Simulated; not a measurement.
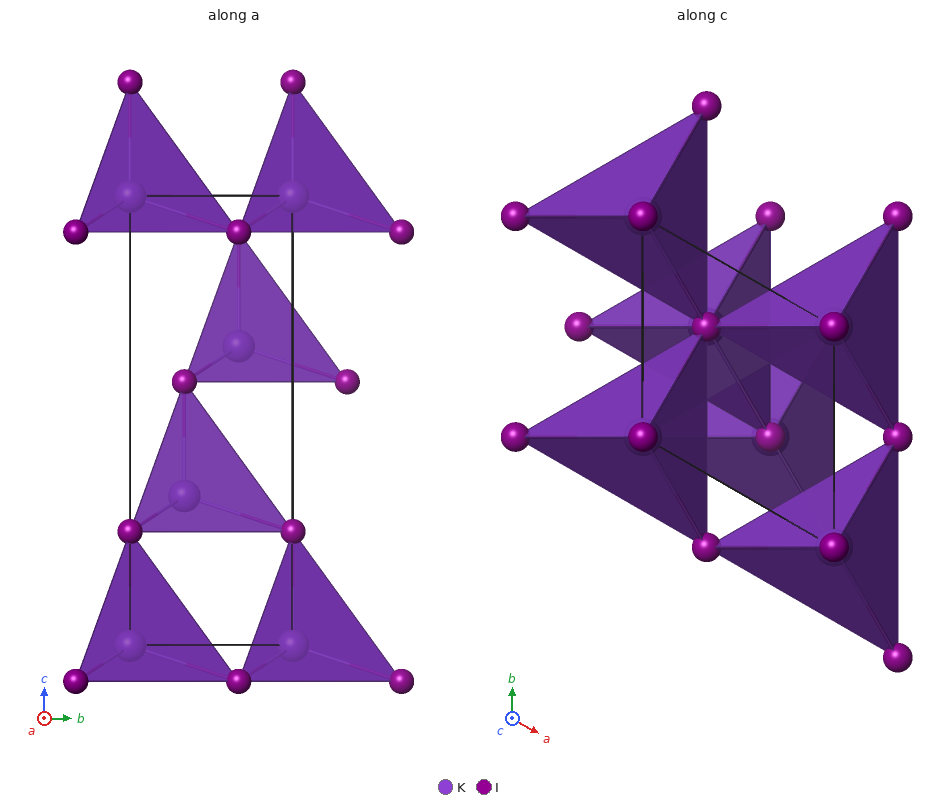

Structure drawing (polyhedral), viewed along the a axis and along the c axis. The conventional unit cell is drawn as a box. Some neighbours outside the box are added.

KI, space group R3m (No. 160), a = 5.61 Å, b = 5.61 Å, c = 13.40 Å, α = 90.00°, β = 90.00°, γ = 120.00°.

Level of theory and settings: unnamed code, DFT, PBE, plane waves, PAW, a cutoff energy of 420 eV, k-points about 0.23 Å⁻¹ apart, Fermi-Dirac smearing of 0.02 eV, no spin polarisation.

Predict the gap.

An insulator at this level, with a gap of 3.95 eV, direct.

State the hydrostatic pressure.

The computed pressure is 0.4 GPa (compressed: it would expand).

The structure was taken from a structure type filled with these elements by a generator (whether the compound takes this form wasn't checked). The cell was then strained or its atoms displaced on purpose. The program was used for an electronic-structure calculation on it.

The PBE single point behind this (2 atoms in its input) took 4.9 s (wall time) on 4 threads (processor not recorded). Launch command: `dft run input.yaml --threads 4 --pin off --max-ram 3686MiB --backend cpu --events-out ev --progress --plain --runs-dir out`. The program was a development build.
